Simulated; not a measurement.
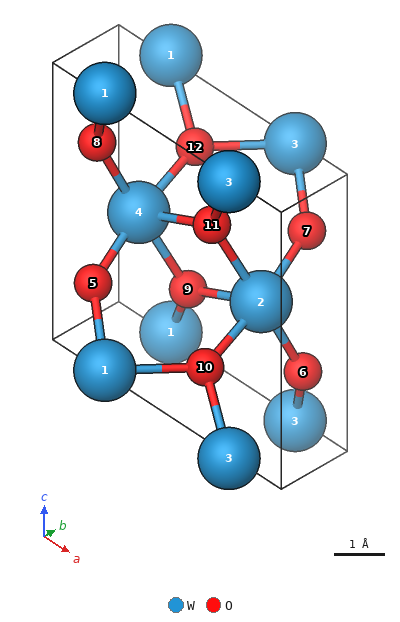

**Figure 1.** The input geometry (ball-and-stick view of the cell of the calculation, seen slightly off an axis; atoms are numbered from 1 in the order of the input). Near neighbours in the crystal (not all of them lie inside the picture): W has 6 O at 1.96 to 2.08 Å and 1 W at 2.49 Å; O has 3 W at 1.96 to 2.08 Å.

**WO2: field-gradient calculation (part 1 of 2)**

The run: field-gradient calculation of WO2 (P2₁/c, 12 atoms in the cell). Method and program: DFT, r2SCAN, plane-wave PAW, default files, scalar-relativistic, spin-polarised.

It belongs to a series of runs on one base structure; here: functional r2SCAN at the relaxed positions. Figures and captions count atoms from 1; the log counts them from 0 in places.

## The program's output
```
W: output.efg is read without spin–orbit coupling, which moves field gradients at and beside such atoms by some per cent and up to a factor of two; PAW files take it under magnetization.noncollinear and magnetization.spin_orbit
Engine: dft, aarch64-unknown-linux-gnu
Pseudopotentials: kind: paw
Pseudopotential: W, paw, valence charge 14, recommended cutoff 500 eV (meta_gga), W.paw
Pseudopotential: O, paw, valence charge 6, recommended cutoff 500 eV (meta_gga), O.paw
Functional definition: r2SCAN
  parameter k0 = 0.174
  parameter k1 = 0.065
  parameter a1 = 4.9479
  exchange = r2scan_x(k0 = k0, k1 = k1, a1 = a1)
  correlation = r2scan_c
Crystal: 12 atoms, lattice volume = 133.089 Å³
Basis set: ecut = 500 eV, 3379 PW (Γ), exchange–correlation on 180×144×180 points (64 copies of the dense FFT grid, shifted against one another)
Bands: 68, of which v1, the nominal top of the filled ones, is band 52 counted from 1 (51 counted from 0)
Symmetry: 4 space group operations
Space group: P21/c (ITA 14), of the structure as read, at distance tolerance 5.1e-5 Å
Magnetic group: BNS 14.75 (UNI 82), of the structure as read, at distance tolerance 5.1e-5 Å
k-points: 170 of 512
Non-local potential: W, projectors of the file, l = 0: 3, l = 1: 2, l = 2: 2, l = 3: 1
Non-local potential: O, projectors of the file, l = 0: 2, l = 1: 2, l = 2: 1
PAW form: soft (Blöchl's): semilocal exchange-correlation on the pseudo side does not see the compensation charge
PAW frozen core: W, regenerated for the run's functional (the file was generated under x = pbe(κ = 0.804, μ = 0.2195149727645171), c = pbe(β = 0.06672455060314922))
PAW frozen core: O, regenerated for the run's functional (the file was generated under x = pbe(κ = 0.804, μ = 0.2195149727645171), c = pbe(β = 0.06672455060314922))
PAW one-centre angular grid: W, 590 points (default); XC on 160 Gauss nodes
PAW one-centre angular grid: O, 302 points (default); XC on 160 Gauss nodes
Initial density: superposition of atomic densities (chi_scale 0.1, normalization cell, long waves kept (reshape's long-wave potential 0.00 eV rms))
Starting moments: Σ|m| = 8 μB on 4 of 12 sites
Initial wavefunctions: pseudopotential atomic-orbital guess
Functional: x = r2scan, c = r2scan; τ floored in thin density (d = 2e-4 eV/Å³)
SCF iter   1: F=—  HF=-46141.488678 eV  |F-HF|=—  |Δ(HF+E_count)|=         —  Δρ=6.46e-2 (↑6.39e-2 ↓6.46e-2)  dr2=1.77e1  dr2_τ=6.77e-1  dr2_m=9.26e-1  M=3.568 μB ∫|m|=4.312 μB  β_m=0.54  ethr=3.10e-3  ⟨swp⟩=6.0  Hψ=88635  notcnv=0  defer=53
Mixer restart at iter 1: flushing history
preconditioner: auto → Kerker (q_TF=auto, 2.618 Å⁻¹)  [metal: Δε(μ)=0.001 eV  Ē_g=13.815 eV  σ=0.050 eV  W_gap=0.01  n_scr=44 (ndim 8)  ℏωp=27.3 eV  f_vac=0.000  D(μ)=4.15/eV (n_scr^D=26)]
spin=Collinear: Kerker preconditioning applied to the charge; magnetization (m = ρ↑ − ρ↓) channel mixes plain (no charge-response kernel on spin).
SCF iter   2: F=—  HF=-46140.364546 eV  |F-HF|=—  |Δ(HF+E_count)|=    1.12e0  Δρ=3.88e-2 (↑3.88e-2 ↓3.65e-2)  dr2=6.13e0  dr2_τ=7.58e-2  dr2_m=2.75e-1  M=3.099 μB ∫|m|=3.786 μB  β_m=1.00  ethr=3.10e-3  ⟨swp⟩=2.2  Hψ=42329  notcnv=0  defer=1989  κ⁻¹=1.0e0(r=1)
SCF iter   3: F=—  HF=-46140.549093 eV  |F-HF|=—  |Δ(HF+E_count)|=   1.85e-1  Δρ=1.98e-2 (↑1.98e-2 ↓1.81e-2)  dr2=9.71e-1  dr2_τ=2.63e-2  dr2_m=4.92e-2  M=1.844 μB ∫|m|=2.488 μB  β_m=1.00  ethr=3.10e-3  ⟨swp⟩=2.7  Hψ=42830  notcnv=0  defer=2007  κ⁻¹=7.4e-2(r=2)
SCF iter   4: F=—  HF=-46141.186973 eV  |F-HF|=—  |Δ(HF+E_count)|=   6.38e-1  Δρ=1.37e-2 (↑1.37e-2 ↓1.34e-2)  dr2=5.29e-1  dr2_τ=1.21e-2  dr2_m=2.15e-2  M=1.000 μB ∫|m|=1.666 μB  β_m=0.30  ethr=9.34e-4  ⟨swp⟩=2.0  Hψ=28482  notcnv=0  defer=2002  κ⁻¹=6.6e-3(r=3)
SCF iter   5: F=—  HF=-46142.055796 eV  |F-HF|=—  |Δ(HF+E_count)|=   8.69e-1  Δρ=5.88e-3 (↑5.88e-3 ↓4.39e-3)  dr2=7.27e-2  dr2_τ=3.17e-3  dr2_m=2.17e-2  M=-0.008 μB ∫|m|=0.462 μB  β_m=0.30  ethr=5.08e-4  ⟨swp⟩=2.6  Hψ=44722  notcnv=0  defer=2002  κ⁻¹=9.7e-4(r=4)
SCF iter   6: F=—  HF=-46142.216447 eV  |F-HF|=—  |Δ(HF+E_count)|=         —  Δρ=3.75e-3 (↑3.75e-3 ↓3.65e-3)  dr2=4.96e-2  dr2_τ=2.45e-3  dr2_m=1.07e-2  M=-0.115 μB ∫|m|=0.222 μB  β_m=1.00  ethr=6.99e-5  ⟨swp⟩=3.1  Hψ=43544  notcnv=0  defer=2727
Mixer restart at iter 6: flushing history
SCF iter   7: F=—  HF=-46142.209175 eV  |F-HF|=—  |Δ(HF+E_count)|=   7.27e-3  Δρ=2.41e-3 (↑2.41e-3 ↓1.81e-3)  dr2=3.57e-2  dr2_τ=2.28e-4  dr2_m=1.34e-3  M=-0.083 μB ∫|m|=0.109 μB  β_m=0.63  ethr=4.77e-5  ⟨swp⟩=2.0  Hψ=25338  notcnv=0  defer=2723  κ⁻¹=1.0e0(r=1)
SCF iter   8: F=—  HF=-46142.192659 eV  |F-HF|=—  |Δ(HF+E_count)|=   1.65e-2  Δρ=1.59e-3 (↑1.59e-3 ↓1.26e-3)  dr2=1.78e-2  dr2_τ=7.44e-5  dr2_m=5.80e-4  M=-0.040 μB ∫|m|=0.081 μB  β_m=0.33  ethr=3.43e-5  ⟨swp⟩=2.8  Hψ=37884  notcnv=0  defer=2723  κ⁻¹=1.1e-1(r=2)
SCF iter   9: F=—  HF=-46142.189762 eV  |F-HF|=—  |Δ(HF+E_count)|=   2.90e-3  Δρ=1.28e-3 (↑1.20e-3 ↓1.28e-3)  dr2=2.80e-3  dr2_τ=3.37e-5  dr2_m=1.59e-3  M=0.010 μB ∫|m|=0.134 μB  β_m=0.55  ethr=1.71e-5  ⟨swp⟩=2.2  Hψ=35400  notcnv=0  defer=2723  κ⁻¹=1.9e-2(r=3)
SCF iter  10: F=—  HF=-46142.191528 eV  |F-HF|=—  |Δ(HF+E_count)|=   1.77e-3  Δρ=7.22e-4 (↑7.22e-4 ↓4.89e-4)  dr2=5.22e-4  dr2_τ=1.11e-5  dr2_m=3.66e-4  M=0.016 μB ∫|m|=0.064 μB  β_m=0.71  ethr=2.69e-6  ⟨swp⟩=2.0  Hψ=39448  notcnv=0  defer=2721  κ⁻¹=3.7e-3(r=4)
SCF iter  11: F=—  HF=-46142.191002 eV  |F-HF|=—  |Δ(HF+E_count)|=   5.26e-4  Δρ=2.76e-4 (↑2.76e-4 ↓1.59e-4)  dr2=1.39e-4  dr2_τ=2.15e-6  dr2_m=3.12e-5  M=0.007 μB ∫|m|=0.011 μB  β_m=0.80  ethr=5.01e-7  ⟨swp⟩=2.0  Hψ=40897  notcnv=0  defer=2721  κ⁻¹=1.9e-3(r=5)
SCF iter  12: F=—  HF=-46142.190984 eV  |F-HF|=—  |Δ(HF+E_count)|=   1.77e-5  Δρ=1.28e-4 (↑1.01e-4 ↓1.28e-4)  dr2=5.35e-5  dr2_τ=5.40e-7  dr2_m=4.75e-6  M=0.002 μB ∫|m|=0.010 μB  β_m=0.48  ethr=1.34e-7  ⟨swp⟩=2.0  Hψ=39629  notcnv=0  defer=2720  κ⁻¹=5.9e-4(r=6)
SCF iter  13: F=—  HF=-46142.190996 eV  |F-HF|=—  |Δ(HF+E_count)|=   1.13e-5  Δρ=1.04e-4 (↑6.35e-5 ↓1.04e-4)  dr2=1.46e-5  dr2_τ=1.90e-7  dr2_m=6.27e-6  M=-0.002 μB ∫|m|=0.010 μB  β_m=0.43  ethr=5.14e-8  ⟨swp⟩=2.0  Hψ=37400  notcnv=0  defer=2720  κ⁻¹=4.3e-5(r=7)
SCF iter  14: F=—  HF=-46142.191008 eV  |F-HF|=—  |Δ(HF+E_count)|=   1.19e-5  Δρ=4.81e-5 (↑3.49e-5 ↓4.81e-5)  dr2=2.99e-6  dr2_τ=4.82e-8  dr2_m=1.64e-6  M=-0.001 μB ∫|m|=0.003 μB  β_m=0.30  ethr=1.41e-8  ⟨swp⟩=2.0  Hψ=40142  notcnv=0  defer=2720  κ⁻¹=1.8e-5(r=8)
SCF iter  15: F=—  HF=-46142.191016 eV  |F-HF|=—  |Δ(HF+E_count)|=   8.35e-6  Δρ=2.02e-5 (↑1.71e-5 ↓2.02e-5)  dr2=4.77e-7  dr2_τ=1.96e-8  dr2_m=3.55e-7  M=0.000 μB ∫|m|=0.002 μB  β_m=0.78  ethr=2.88e-9  ⟨swp⟩=2.9  Hψ=41908  notcnv=0  defer=2720  κ⁻¹=5.9e-6(r=8)
SCF iter  16: F=—  HF=-46142.191008 eV  |F-HF|=—  |Δ(HF+E_count)|=   8.18e-6  Δρ=6.74e-6 (↑5.72e-6 ↓6.74e-6)  dr2=2.04e-7  dr2_τ=1.61e-9  dr2_m=1.66e-8  M=-0.000 μB ∫|m|=0.001 μB  β_m=0.30  ethr=4.59e-10  ⟨swp⟩=2.0  Hψ=40858  notcnv=0  defer=2720  κ⁻¹=2.6e-6(r=8)
SCF iter  17: F=—  HF=-46142.191008 eV  |F-HF|=—  |Δ(HF+E_count)|=   3.91e-7  Δρ=5.30e-6 (↑4.53e-6 ↓5.30e-6)  dr2=1.06e-7  dr2_τ=1.19e-9  dr2_m=1.43e-8  M=-0.000 μB ∫|m|=0.000 μB  β_m=0.30  ethr=1.96e-10  ⟨swp⟩=2.0  Hψ=38731  notcnv=0  defer=2720  κ⁻¹=3.8e-6(r=8)
SCF iter  18: F=—  HF=-46142.191008 eV  |F-HF|=—  |Δ(HF+E_count)|=   1.65e-7  Δρ=3.02e-6 (↑3.02e-6 ↓2.91e-6)  dr2=1.77e-8  dr2_τ=3.10e-10  dr2_m=8.51e-9  M=0.000 μB ∫|m|=0.000 μB  β_m=0.30  ethr=1.02e-10  ⟨swp⟩=2.0  Hψ=39118  notcnv=0  defer=2720  κ⁻¹=3.6e-6(r=8)
SCF iter  19: F=—  HF=-46142.191008 eV  |F-HF|=—  |Δ(HF+E_count)|=   3.24e-8  Δρ=2.22e-6 (↑2.12e-6 ↓2.22e-6)  dr2=6.04e-9  dr2_τ=1.43e-10  dr2_m=4.86e-9  M=0.000 μB ∫|m|=0.000 μB  β_m=0.32  ethr=1.71e-11  ⟨swp⟩=2.1  Hψ=33386  notcnv=0  defer=2720  κ⁻¹=4.6e-6(r=8)
SCF iter  20: F=—  HF=-46142.191008 eV  |F-HF|=—  |Δ(HF+E_count)|=   8.25e-9  Δρ=1.05e-6 (↑9.70e-7 ↓1.05e-6)  dr2=2.01e-9  dr2_τ=3.52e-11  dr2_m=1.01e-9  M=0.000 μB ∫|m|=0.000 μB  β_m=0.51  ethr=5.80e-12  ⟨swp⟩=2.0  Hψ=39460  notcnv=0  defer=2720  κ⁻¹=2.1e-5(r=8)
SCF iter  21: F=—  HF=-46142.191008 eV  |F-HF|=—  |Δ(HF+E_count)|=   2.93e-9  Δρ=4.57e-7 (↑4.29e-7 ↓4.57e-7)  dr2=4.07e-10  dr2_τ=1.10e-11  dr2_m=1.67e-10  M=0.000 μB ∫|m|=0.000 μB  β_m=0.74  ethr=1.93e-12  ⟨swp⟩=14.0  Hψ=161307  notcnv=0  κ⁻¹=7.1e-6(r=8)
SCF iter  22: F=-46142.191008 eV  HF=-46142.191008 eV  |F-HF|=3.06e-10  |Δ(HF+E_count)|=  2.40e-10  Δρ=2.08e-7 (↑2.08e-7 ↓1.72e-7)  dr2=1.33e-10  dr2_τ=2.31e-12  dr2_m=2.34e-11  M=0.000 μB ∫|m|=0.000 μB  ethr=1.00e-12  ⟨swp⟩=7.0  Hψ=108727  notcnv=0
SCF 1 converged in 22 iterations: F = -46142.191008 eV  dr2 = 1.33e-10
  greatest PAW one-centre occupation: 0.999 electrons in one spin orbital (limit 2), on the W atom at site 3 (counted from 0), in its partial waves of l = 0
```

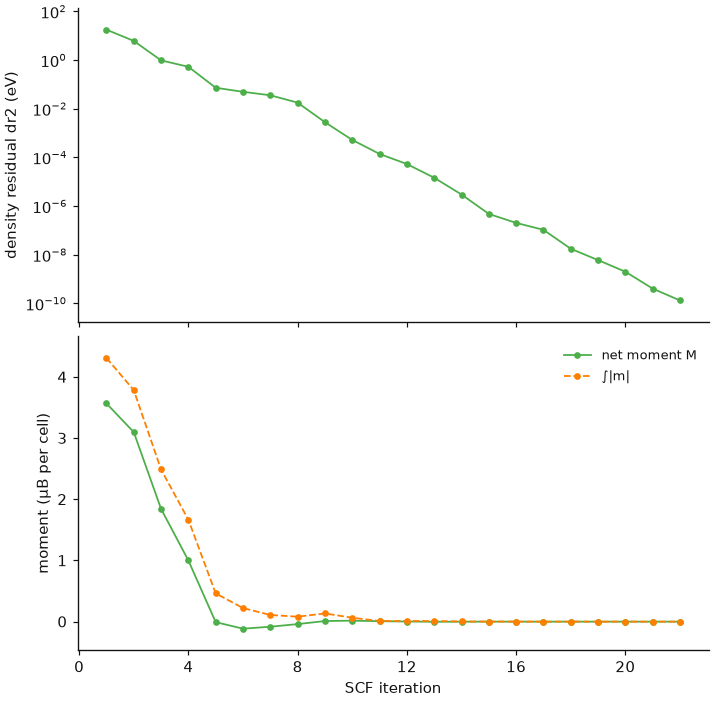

**Figure 2.** Convergence of the self-consistent field: density residual dr2 and magnetic moment against the SCF iteration. The residual falls at every step. The net moment goes from 3.6 to 0.0 μB per cell, and ∫|m| falls to zero.

```
WARN: the starting moments were not kept: the SCF closed with an absolute magnetisation of 1.0e-5 μB, where they sum to 8 μB in size (4 sites). That is at most 0.1 of that sum. Measured as dr2_m measures the in/out step, that magnetisation stands 9.6e-12 eV from none, at or under the dr2_threshold of 1.0e-7 eV: it is no larger than a step whose dr2_m would equal this threshold. The system may hold no moment; this SCF shows only that its start led to no more than that. To try another start: raise the starting moments (crystal.atoms[].spin, magnetization.per_species, magnetization.initial_magnetization, or on a non-collinear deck that types none of these the spinor_matrix: blocks that start its atoms; where the total moment is fixed, keep their sum and leave initial_magnetization as it is; typed ones take the place of any that the run laid by itself, positive ones on a crystal's lanthanoids without a Hubbard term where scf.initial_density.shell_occupations: [] is typed) or, if the notice of its spin-set hold's release reads "site moments contracting" or "site moments show no strong build", lengthen the hold (scf.mixing.spin_hold: { on: { confirm: 4 } }). Each may lead to a state that holds a moment. A second SCF, from the converged charge density, with the starting moments and any scf.initial_density.shell_occupations laid on it anew, would have followed, and was not run: the deck does not ask for one (magnetization.retry_lost_moments is false, the default). To let it run, set magnetization.retry_lost_moments: true and run the deck again, where that key's refused combinations let it; where memory then withholds it, that run's warning says so.
this state was not tested for a lower state beside it, because the mixer in use, unlike msr1, does not test its closes by its own steps (another_mixer; see scf.mixing.algorithm and scf.lower_state_search)
SCF converged after 22 iterations
Magnetization: 0.0000 μB (52.0000 up, 52.0000 down)
Absolute magnetization: 0.0000 μB (∫|ρ↑−ρ↓|, with the PAW one-centre terms)
Spin contamination: 0.0000 ħ² per cell (⟨S²⟩ above its minimum at these occupations)
Per-site moments (μB) at R_I (Å): [(2.8835666736848215e-7, 0.809131794825385), (2.883566674699028e-7, 0.809131794825385), (2.8835666744289315e-7, 0.8091317948253848), (2.8835666748542013e-7, 0.8091317948253848), (1.0789358886502796e-7, 0.8091317948253848), (1.0789358902364791e-7, 0.8091317948253848), (1.078935887512357e-7, 0.809131794825385), (1.0789358903918069e-7, 0.809131794825385), (-2.517659628256827e-7, 0.8246025979106387), (-2.5176596294031473e-7, 0.8246025979106386), (-2.5176596275501806e-7, 0.8246025979106387), (-2.5176596305619503e-7, 0.8246025979106388)]
Free energy (F): -46142.191008 eV
Harris-Foulkes:  -46142.191008 eV  (|F-HF|=3.06e-10)
Internal energy: -46142.177947 eV  (E = F + TS)
E sigma→0 (E₀):  -46142.184478 eV
Entropy (-TS):   -0.013061 eV (-1.088 meV/atom)
Fermi energy:    14.308518 eV
--- Per-component energies (eV) ---
  E_band       = -778.877379
  E_kinetic    = 3218.693170
  E_local      = -6271.815143  (includes V_loc(G=0)·N_el)
  E_nonlocal   = 382.421659
  E_hartree    = 2246.032654
  E_xc         = -1579.820329
  E_vxc        = -1877.148783  (∫ρ·V_xc dr)
  E_paw        = -35653.421161  (= ΣΔE_a)
  E_vpaw       = -829.137746  (= ΣTr[D̂ρ^β])
  E_aug_tail   = 0.008025  (compensation charges beyond the density's cutoff)
  E_vtau       = 106.035852  (kinetic-family band-sum trace: ∫τ·v_τ [+ j·A + Jᵃ·Aᵃ] dr)
  E_ewald      = -8481.669499
  E_core_change = -2.607323  (= ΣΔE_core)
  E_smearing   = -0.013061  (= −TS)
  E_closure    = 0.000000  (closes the sum)
  Σ components = -46142.191008   (vs F -46142.191008, Δ=0.00e0)
```

Cost: the run behind this (12 atoms in its input) took 3.2 min (wall time) on 4 threads of Arm Neoverse V2, with a peak memory of 2.7 GiB. The command was `dft run input.yaml --threads 4 --pin off --max-ram 8192MiB --backend cpu --events-out ev --progress --plain --runs-dir out`. The host was shared, so the time is rough. The program was a development build.
